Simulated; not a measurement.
MgO: single-point calculation

MgO (2 atoms in the cell), computed with DFT, r2SCAN, PAW with the program's default frozen-core files, scalar-relativistic, no spin polarisation.

Its volume is 0.72 times that of the source entry. It belongs to a series of runs on one base structure; here: volume scaled by 0.72, PAW files. Figures and captions count atoms from 1; the log counts them from 0 in places.

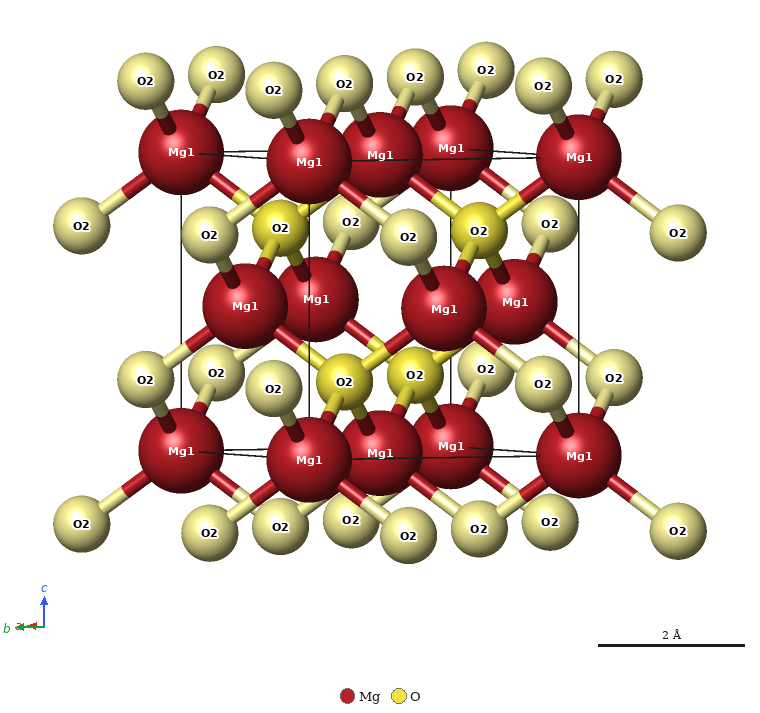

Figure 1. The input geometry (ball-and-stick view of the cell 4 times as large as that of the calculation, set on its symmetry axes, seen at an oblique angle; neighbours outside the cell are drawn fainter; atoms are numbered from 1 in the order of the input). An atom can appear more than once, as a periodic image.

**Input file**
```yaml
crystal:
  lattice:
    - [0.0, 2.0455540873, 2.0455540873]
    - [2.0455540873, 0.0, 2.0455540873]
    - [2.0455540873, 2.0455540873, 0.0]
  atoms:
    - { symbol: Mg, position: [0.0, 0.0, 0.0] }
    - { symbol: O, position: [0.25, 0.25, 0.25] }
kpoints:
  mp_grid: { grid: [16, 16, 16] }
scf:
  occupations: { method: fermi_dirac, width: 0.1 }
hamiltonian:
  xc: r2scan
  pseudopotentials: { kind: paw }
output:
  forces: true
  stress: true
  eigenvalues: true
  populations: true
  write_density: true
  write_potential: true
  elf: true
  volumetric_format: npy
```

Command:
```bash
dft run input.yaml --threads 1 --pin off --max-ram 2048MiB --backend cpu --events-out ev --progress --plain --runs-dir out
```

**Output**
```
Engine: dft, aarch64-unknown-linux-gnu
Pseudopotentials: kind: paw
Pseudopotential: Mg, paw, valence charge 10, recommended cutoff 500 eV (meta_gga), Mg.paw
Pseudopotential: O, paw, valence charge 6, recommended cutoff 500 eV (meta_gga), O.paw
Functional definition: r2SCAN
  parameter k0 = 0.174
  parameter k1 = 0.065
  parameter a1 = 4.9479
  exchange = r2scan_x(k0 = k0, k1 = k1, a1 = a1)
  correlation = r2scan_c
Crystal: 2 atoms, lattice volume = 17.118 Å³
Basis set: ecut = 500 eV, 411 PW (Γ), exchange–correlation on 96×96×96 points (64 copies of the dense FFT grid, shifted against one another)
Bands: 12, of which v1, the nominal top of the filled ones, is band 8 counted from 1 (7 counted from 0)
Symmetry: 24 space group operations
Space group: F-43m (ITA 216), of the structure as read, at distance tolerance 2.6e-5 Å
k-points: 145 of 4096 (time reversal used)
Non-local potential: Mg, projectors of the file, l = 0: 3, l = 1: 2, l = 2: 1
Non-local potential: O, projectors of the file, l = 0: 2, l = 1: 2, l = 2: 1
PAW form: soft (Blöchl's): semilocal exchange-correlation on the pseudo side does not see the compensation charge
PAW frozen core: Mg, regenerated for the run's functional (the file was generated under x = pbe(κ = 0.804, μ = 0.2195149727645171), c = pbe(β = 0.06672455060314922))
PAW frozen core: O, regenerated for the run's functional (the file was generated under x = pbe(κ = 0.804, μ = 0.2195149727645171), c = pbe(β = 0.06672455060314922))
PAW one-centre angular grid: Mg, 302 points (default); XC on 224 Gauss nodes
PAW one-centre angular grid: O, 302 points (default); XC on 160 Gauss nodes
Initial density: superposition of atomic densities (neutral atoms: chi_scale 0, normalization atom), corrected by the library's trained network
Initial wavefunctions: pseudopotential atomic-orbital guess
Functional: x = r2scan, c = r2scan; τ floored in thin density (d = 2e-4 eV/Å³)
SCF iter   1: F=—  HF=-2496.704287 eV  |F-HF|=—  |Δ(HF+E_count)|=         —  Δρ=1.00e-2  dr2=6.61e-3  dr2_τ=1.37e-1  ethr=1.77e-3  ⟨swp⟩=5.1  Hψ=10561  notcnv=0
preconditioner: auto → none  [insulator: Δε(μ)=6.590 eV  Ē_g=21.406 eV  σ=0.100 eV  W_gap=1.00  n_scr=8 (ndim 8)  ℏωp=25.4 eV  f_vac=0.000  D(μ)=0.00/eV (n_scr^D=0)  ε∞_Penn≈2.4]
SCF iter   2: F=—  HF=-2496.778019 eV  |F-HF|=—  |Δ(HF+E_count)|=   7.37e-2  Δρ=4.33e-3  dr2=1.66e-3  dr2_τ=1.39e-4  ethr=4.13e-5  ⟨swp⟩=2.0  Hψ=4640  notcnv=0
SCF iter   3: F=—  HF=-2496.778019 eV  |F-HF|=—  |Δ(HF+E_count)|=   1.59e-7  Δρ=1.97e-3  dr2=2.81e-4  dr2_τ=5.10e-5  ethr=1.04e-5  ⟨swp⟩=2.5  Hψ=2632  notcnv=0
SCF iter   4: F=—  HF=-2496.777947 eV  |F-HF|=—  |Δ(HF+E_count)|=   7.13e-5  Δρ=4.47e-4  dr2=2.68e-5  dr2_τ=6.03e-6  ethr=1.75e-6  ⟨swp⟩=2.0  Hψ=2319  notcnv=0
SCF iter   5: F=—  HF=-2496.777947 eV  |F-HF|=—  |Δ(HF+E_count)|=   6.17e-7  Δρ=1.19e-4  dr2=1.51e-6  dr2_τ=9.18e-8  ethr=1.67e-7  ⟨swp⟩=2.5  Hψ=2259  notcnv=0
SCF iter   6: F=-2496.777947 eV  HF=-2496.777947 eV  |F-HF|=1.21e-8  |Δ(HF+E_count)|=   7.21e-7  Δρ=1.78e-5  dr2=3.73e-8  dr2_τ=2.78e-9  ethr=6.25e-10  ⟨swp⟩=6.2  Hψ=10585  notcnv=0
SCF 1 converged in 6 iterations: F = -2496.777947 eV  dr2 = 3.73e-8
  greatest PAW one-centre occupation: 1.000 electrons in one spin orbital (limit 2), on the Mg atom at site 0 (counted from 0), in its partial waves of l = 0
```

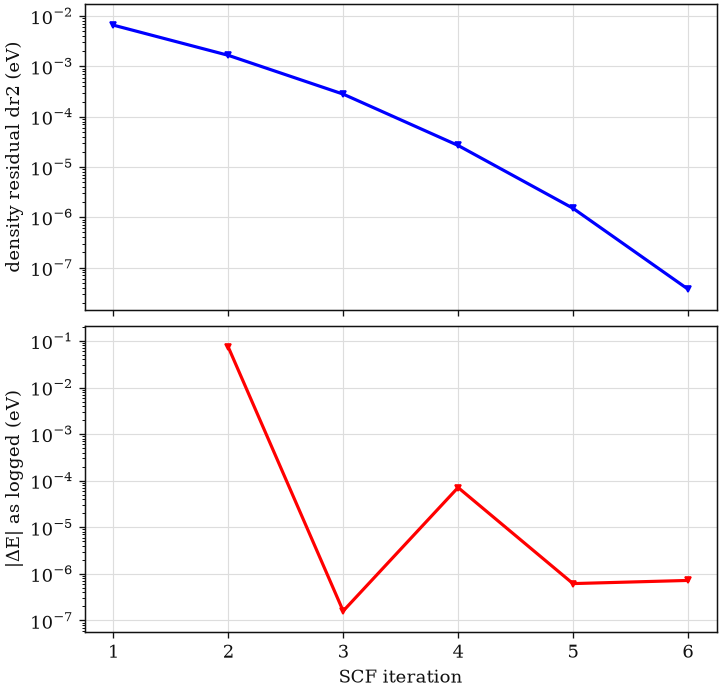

Figure 2. Convergence of the self-consistent field: density residual dr2 and size of the energy change against the SCF iteration. The residual falls at every step.

```
SCF converged after 6 iterations
Free energy (F): -2496.777947 eV
Harris-Foulkes:  -2496.777947 eV  (|F-HF|=1.21e-8)
Internal energy: -2496.777947 eV  (E = F + TS)
E sigma→0 (E₀):  -2496.777947 eV
Fermi energy:    11.342190 eV
--- Per-component energies (eV) ---
  E_band       = -290.291103
  E_kinetic    = 265.084779
  E_local      = -1676.279420  (includes V_loc(G=0)·N_el)
  E_nonlocal   = 143.954815
  E_hartree    = 597.223909
  E_xc         = -105.570094
  E_vxc        = -152.243825  (∫ρ·V_xc dr)
  E_paw        = -454.426240  (= ΣΔE_a)
  E_vpaw       = -74.944993  (= ΣTr[D̂ρ^β])
  E_aug_tail   = 0.001083  (compensation charges beyond the density's cutoff)
  E_vtau       = 9.690894  (kinetic-family band-sum trace: ∫τ·v_τ [+ j·A + Jᵃ·Aᵃ] dr)
  E_ewald      = -1266.708631
  E_core_change = -0.058149  (= ΣΔE_core)
  E_smearing   = -0.000000  (= −TS)
  E_closure    = -0.000000  (closes the sum)
  Σ components = -2496.777947   (vs F -2496.777947, Δ=0.00e0)
--- Forces (eV/Å), atoms counted from 1 ---
  atom   1  Mg     0.00000000    -0.00000000     0.00000000
  atom   2  O     -0.00000000     0.00000000     0.00000000
  max |Σ_I F_I| component: 3.28e-16 eV/Å
--- Stress (GPa, compression-positive) ---
       79.644076       0.000000      -0.000000
        0.000000      79.644076       0.000000
       -0.000000       0.000000      79.644076
  P = ⅓ Tr σ = 79.6441 GPa (796.441 kbar)
--- Band table (eV; the first three rows and the last of 145) ---
  k-point 0: bands = ["-64.9260", "-30.0051", "-30.0051", "-30.0051", "-10.2207", "7.7387", "7.7387", "7.7387", "14.3696", "29.6492", "29.6492", "29.6492"]
  k-point 1: bands = ["-64.9254", "-30.0121", "-30.0060", "-30.0060", "-10.1750", "7.5168", "7.7326", "7.7326", "14.6152", "29.1463", "29.5874", "29.5874"]
  k-point 2: bands = ["-64.9236", "-30.0320", "-30.0085", "-30.0085", "-10.0421", "6.9497", "7.7152", "7.7152", "15.2507", "27.9682", "29.1431", "29.1431"]
  k-point 144: bands = ["-64.9042", "-30.1538", "-30.0943", "-30.0645", "-8.4778", "5.2507", "5.8591", "6.5001", "17.3499", "22.5498", "26.4472", "28.2157"]
--- Löwdin populations: 2 sites ---
  site symbol       q [e]
     0     Mg      8.4103
     1      O      7.4767
  spilling = 0.007059 (of n_electrons = 16.000000)
```

**File populations.tsv**
```
# site	symbol	l	j	q
# orbitals = lowdin
# n_electrons = 16.000000
# spilling = 0.007059
0	Mg	0_2S	-	1.992038
0	Mg	0_3S	-	0.419003
0	Mg	1_2P	-	5.999287
1	O	0_2S	-	1.823283
1	O	1_2P	-	5.653444
```

**File rho_z.tsv**
```
# z_ang	rho[e/angstrom^3]
# format = dft-planar-average/11
# lattice	0.000000000	2.045554087	2.045554087
# lattice	2.045554087	0.000000000	2.045554087
# lattice	2.045554087	2.045554087	0.000000000
# sites	2
# site	12	0.000000000	0.000000000	0.000000000
# site	8	1.022777044	1.022777044	1.022777044
0.000000	2.114565e0
0.120535	2.107571e0
0.241071	1.924178e0
0.361606	1.664763e0
0.482142	1.425450e0
0.602677	1.254145e0
0.723213	1.141830e0
0.843748	1.047123e0
0.964283	9.327239e-1
1.084819	7.886985e-1
1.205354	6.307824e-1
1.325890	4.834412e-1
1.446425	3.639115e-1
1.566961	2.754805e-1
1.687496	2.125395e-1
1.808031	1.701440e-1
1.928567	1.472686e-1
2.049102	1.498927e-1
2.169638	2.015573e-1
2.290173	3.457166e-1
2.410709	6.229984e-1
2.531244	1.031361e0
2.651779	1.498204e0
2.772315	1.897672e0
```

**File v_z.tsv**
```
# z_ang	v_es[eV]	v_tot[eV]
# format = dft-planar-average/11
# xc	r2scan
# density_cutoff_ev	2000
# datasets	Mg=:simpson_from_first_knot:soft:shift=0	O=:simpson_from_first_knot:soft:shift=0
# lattice	0.000000000	2.045554087	2.045554087
# lattice	2.045554087	0.000000000	2.045554087
# lattice	2.045554087	2.045554087	0.000000000
# sites	2
# site	12	0.000000000	0.000000000	0.000000000
# site	8	1.022777044	1.022777044	1.022777044
0.000000	-3.825237e0	-1.653413e1
0.120535	-4.736814e0	-1.818397e1
0.241071	-4.855339e0	-1.893489e1
0.361606	-4.246835e0	-1.868500e1
0.482142	-3.117387e0	-1.758141e1
0.602677	-1.637145e0	-1.587228e1
0.723213	3.130158e-2	-1.385125e1
0.843748	1.768242e0	-1.179146e1
0.964283	3.529439e0	-9.714272e0
1.084819	5.297410e0	-7.487366e0
1.205354	7.029073e0	-5.119545e0
1.325890	8.693381e0	-2.677028e0
1.446425	1.015868e1	-3.831962e-1
1.566961	1.103921e1	1.310117e0
1.687496	1.105077e1	2.239793e0
1.808031	1.054018e1	2.613205e0
1.928567	9.777953e0	2.215666e0
2.049102	8.653864e0	9.677387e-1
2.169638	7.120607e0	-7.835568e-1
2.290173	5.195846e0	-3.158448e0
2.410709	3.044682e0	-6.188652e0
2.531244	9.042566e-1	-9.317517e0
2.651779	-9.052786e-1	-1.199867e1
2.772315	-2.428815e0	-1.434858e1
```

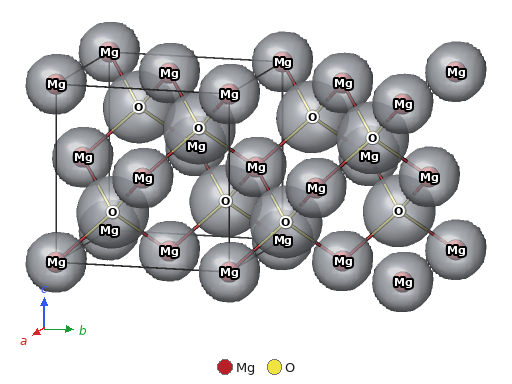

Figure 3. Isosurface of the valence charge density (pseudo) at 0.8 e/Å³ (grey), seen slightly off an axis. Sticks mark near contacts. The outline is the cell set on symmetry axes. At this value the density breaks into separate islands; it holds about 80 % of the electrons treated as valence (semicore included). It is pinched off along the Mg–O (1.77 Å) contacts. On the grid the lowest density along these lines, outside the cores, is 0.59 e/Å³ (Mg–O, 1.77 Å). In a PAW calculation such maps are meaningful between the atoms, not at the nuclei.

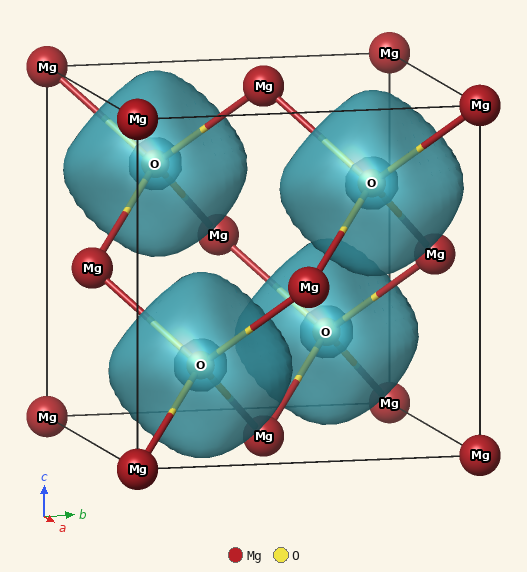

Figure 4. Isosurface of the electron localisation function at 0.6 (cyan), seen slightly off an axis. Core shells and regions of very low density are left out. Sticks mark near contacts. The outline is the cell set on symmetry axes. Values along some short contacts: Mg–O (1.77 Å): the ELF is about 0.35 at the midpoint.

**Key numbers**

```json
{"quantity": "outcome", "value": "converged"}
{"quantity": "space group (tolerance 0.01 Å)", "value": "F-43m (216)"}
{"quantity": "electrons treated", "value": "16"}
{"quantity": "free energy", "value": "−2496.7779 eV"}
{"quantity": "Fermi energy", "value": "11.342 eV"}
{"quantity": "gap on the k-point mesh", "value": "6.62 eV"}
{"quantity": "pressure", "value": "79.64 GPa"}
{"quantity": "largest force (length of the vector)", "value": "under 0.001 eV/Å"}
{"quantity": "hardware", "value": "1 thread of Arm Neoverse V1, 112 GiB of memory available, shared host"}
{"quantity": "wall time", "value": "11 s"}
{"quantity": "peak memory", "value": "0.37 GiB"}
```

The cell is under a pressure of 80 GPa at this level, so it is not at its volume of zero pressure.
